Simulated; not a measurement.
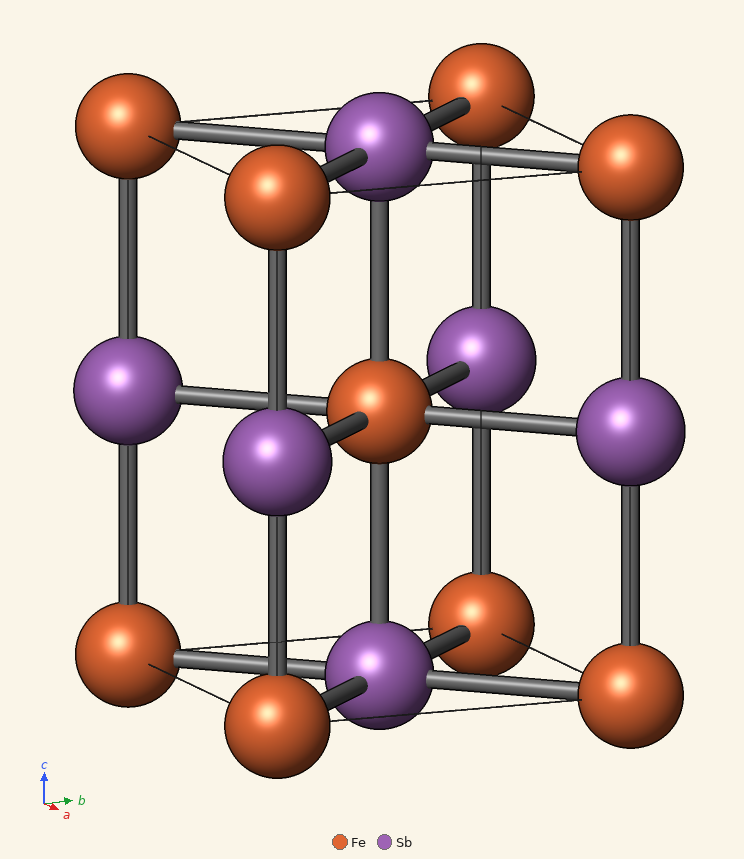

The figure gives a ball-and-stick picture of the atoms, viewed slightly off an axis. The simulation cell is outlined; an atom on or near a face, edge or corner is repeated at each equivalent position.

Theory: DFT, PAW plane waves, PBE+U. Numerical settings: a cutoff energy of 420 eV, a 6×6×4 k-point mesh, Fermi-Dirac smearing of 0.06 eV, U_eff = 6.71 eV on Fe d, collinear spins. The state is ferromagnetic.

State the Bader charges by element.

Fe +0.27 e; Sb -0.27 e. Little charge moves, as in a metallic or covalent solid.

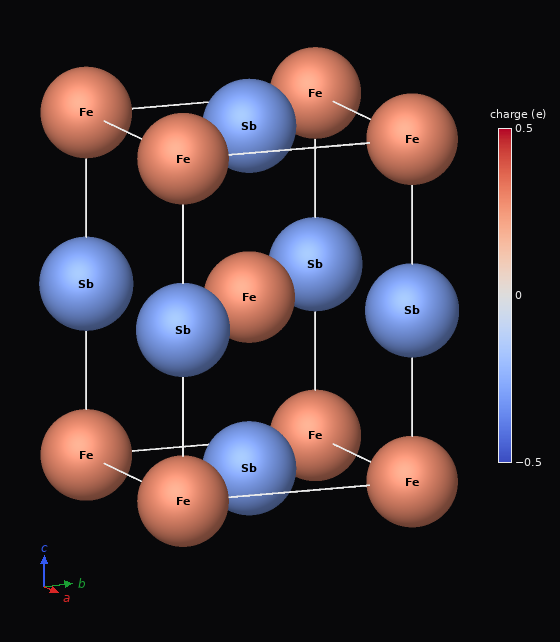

The atoms coloured by those charges.

Its origin is a generated cell, made by putting these elements into a known structure type (the compound may or may not exist in this form). It is drawn as it came out of a relaxation with DFT, PAW plane waves, PBE+U.

A run of the calculation behind this (4 atoms in its input) took 80 s of wall time on 2 threads of Arm Neoverse V1, with a peak memory of 0.59 GiB. The host was shared, and the program was a development build.
